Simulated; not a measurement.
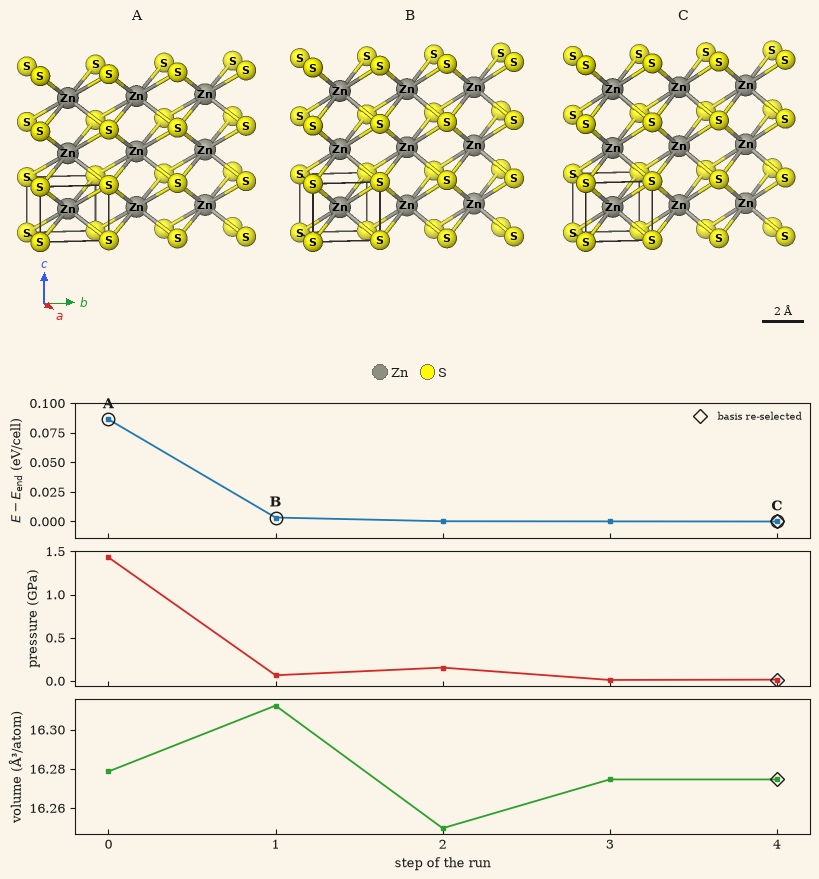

Frames of a relaxation of a crystal of ZnS (a generated structure, set up in P4/mmm) (coarse preliminary run), marked on the history of the run. Style: ball-and-stick. Shown: the cell of the calculation, repeated 1 × 3 × 3 with one cell outlined, slightly off an axis.

Method: DFT PBE, scalar-relativistic, plane waves, PAW.

Input file:
```yaml
crystal:
  lattice:
    - [3.4394742721, 0.0, 0.0]
    - [0.0, 3.4394742721, 0.0]
    - [0.0, 0.0, 2.7521041143]
  atoms:
    - { symbol: Zn, position: [0.5, 0.5, 0.5] }
    - { symbol: S, position: [0.0, 0.0, 0.0] }
basis:
  ecutwfc: 420
kpoints:
  mp_grid: { grid: [6, 6, 6] }
hamiltonian:
  xc: pbe
scf:
  occupations: { method: gaussian, width: 0.1 }
  lower_state_search: "off"
output:
  forces: true
  stress: true
  eigenvalues: true
relax:
  adjacent_minimum: "off"
  f_tol: 0.04
  max_steps: 70
  cell: { stress_tol: 0.4 }
```

Run as
```bash
dft run input.yaml --threads 1 --pin off --max-ram 2560MiB --backend cpu --events-out ev --progress --plain --runs-dir out
```

> Describe the path.

Over 3 accepted moves (4 points after the start) the energy falls by 86.4 meV per cell of the calculation. All forces vanish by symmetry, so only the cell relaxes. Pressure: 1.43 GPa at the start and 0.02 GPa at the end. The SCF was repeated once at an unchanged geometry on a basis and grid sized afresh for the cell, which shifted the energy by 0.1 meV per cell of the calculation at most. The atoms keep their places relative to the cell (all moves are under 0.005 Å). The drawn cell changes at constant volume: a = b 3.439 → 3.335 Å (−3.0 %), c 2.752 → 2.926 Å (+6.3 %). Among the contacts that change: Zn1–S2 2.794 → 2.775 Å. The space group stays P4/mmm (No. 123). Energy changes below include the shifts from bases selected anew. From step 0 to 1: volume +0.2 %, energy −83.0 meV per cell of the calculation. From step 1 to 4: volume −0.2 %, energy −3.3 meV per cell of the calculation.

```csv
step,"E − E(0), meV/atom","pressure, GPa","volume, Å³/atom",note
0,0.00,1.43,16.279,
1,-41.51,0.07,16.312,
2,-43.08,0.15,16.250,
3,-43.14,0.01,16.275,
4,-43.19,0.02,16.275,"same geometry, new basis"
```

Limits of the set-up: the k-point mesh may be coarse for a cell with partly filled bands.

The PBE cell relaxation behind this (2 atoms in its input) needed 6.7 s of wall time on one thread of Arm Neoverse V2, with a peak memory of 0.29 GiB. The host was shared, so the time is rough. The program was a development build.
